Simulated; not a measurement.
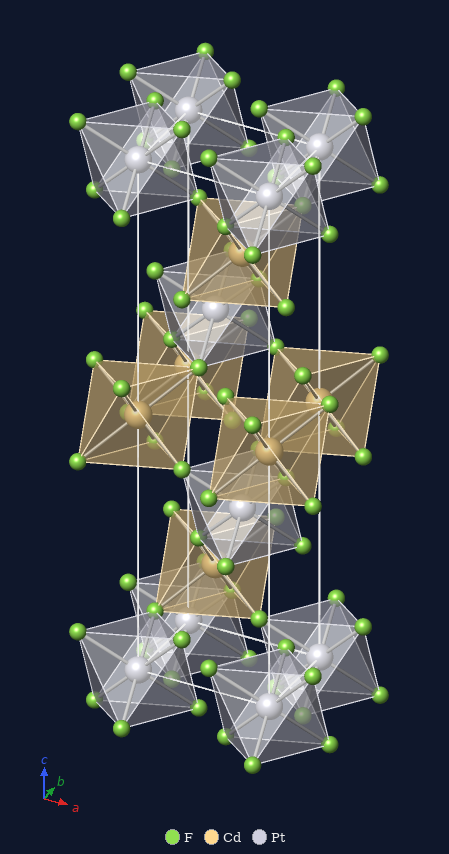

View slightly off an axis, drawn as a polyhedral model. The outline marks the conventional unit cell. A few atoms beyond the faces are included. Cell: a = 5.06 Å, b = 5.06 Å, c = 14.34 Å, α = 90.00°, β = 90.00°, γ = 120.00°.

Note that this is a generated cell, made by putting these elements into a known structure type (the compound may or may not exist in this form), and that it hasn't been relaxed. It was the input of a calculation with the program.

Q: What structure is drawn here?

A: This is CdPtF₆. Its lattice is rhombohedral (trigonal R), its space group R-3 (No. 148). With Z = 3, the cell contains 3 Cd, 3 Pt, 18 F. The polyhedra are CdF6 octahedra and PtF6 octahedra; they share corners. About every F there is one Cd and one Pt in a bent arrangement (about 2.1 Å to Cd, 2.1 Å to Pt). The Cd atoms are each bonded to six F in an octahedral arrangement at about 2.1 Å. Pt bonds to six F in an octahedral arrangement at about 2.1 Å. The bonds build a three-dimensional framework.

Electronic-structure method: DFT, PAW plane waves, PBE. Parameters: a 420 eV plane-wave basis, k-points about 0.25 Å⁻¹ apart, Fermi-Dirac smearing of 0.017 eV, no spin polarisation.

Q: What is the band gap, if any?

A: A semiconductor at this level, with a gap of 1.58 eV on the k-mesh.

Q: What charge does Bader's analysis assign to each element?

A: Cd +1.56 e; Pt +1.80 e; F -0.56 e.

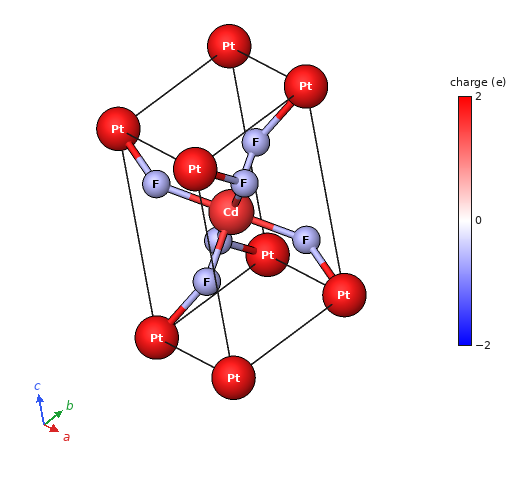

The atoms coloured by those charges. The run's cell of 8 atoms is drawn, so axes and origin can differ from the first picture.

Q: Has the structure come to rest?

A: No. The largest force is 2.87 eV/Å, on F. The pressure is 3.9 GPa, so the cell would expand.

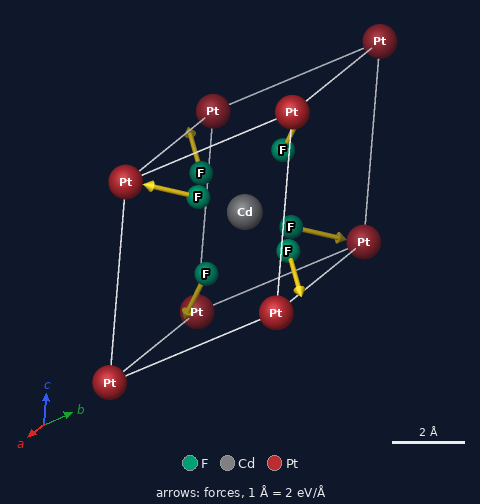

The forces as arrows. The run's cell of 8 atoms is drawn, so axes and origin can differ from the first picture.

Timing: the run behind this (8 atoms in its input) needed 90 s (wall time) on one thread (processor not recorded). The program was a development build.
